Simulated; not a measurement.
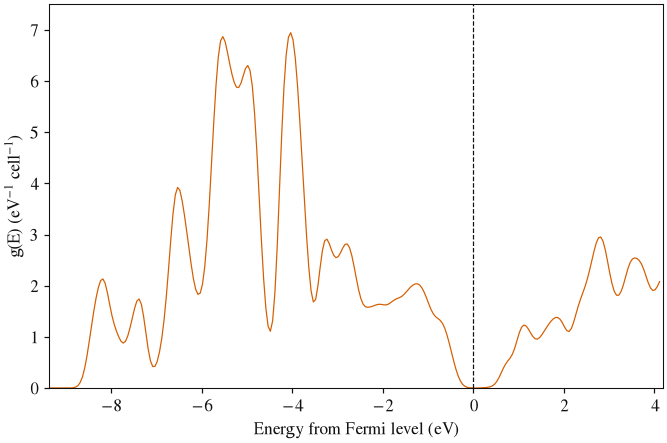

Density of states. Energies are counted from the Fermi level, put mid-gap where there is a gap. The curve is built from the levels of the k mesh with Gaussians 0.3 eV wide, which also blur the band edges.

System: AlAgS₂, space group P3m1, 4 atoms in the cell, hydrostatic strain −1.4%.

```cif
data_structure
_symmetry_space_group_name_H-M 'P 1'
_symmetry_Int_Tables_number 1
_cell_length_a 3.7586
_cell_length_b 3.7586
_cell_length_c 6.6843
_cell_angle_alpha 90.000
_cell_angle_beta 90.000
_cell_angle_gamma 120.000
_cell_volume 81.78
loop_
_atom_site_label
_atom_site_type_symbol
_atom_site_fract_x
_atom_site_fract_y
_atom_site_fract_z
_atom_site_occupancy
Ag1 Ag 0.33333 0.66667 0.01602 1
Al1 Al 0.66667 0.33333 0.51949 1
S1 S 0.33333 0.66667 0.38026 1
S2 S 0.66667 0.33333 0.83423 1
```

Level of theory: DFT, r2SCAN, plane waves, PAW, no spin polarisation, 12×12×4 k mesh, 500 eV cutoff.

Q: Metal or insulator, going by the density of states?

A: There is a gap; over the k points computed it is 0.77 eV (direct among those points).

Q: How wide is the upper valence band?

A: The upper group of valence states starts about 8.1 eV under the valence-band top (which lies at −0.4 eV on this axis), with a gap beneath it; it holds about 22 electrons a cell.

Run time: the r2SCAN single point behind this (4 atoms in its input) took 9.4 s on 4 threads (processor not recorded). The command was `dft run input.yaml --threads 4 --pin off --max-ram 3686MiB --backend cpu --events-out ev --progress --plain --runs-dir out`. The program was a development build.
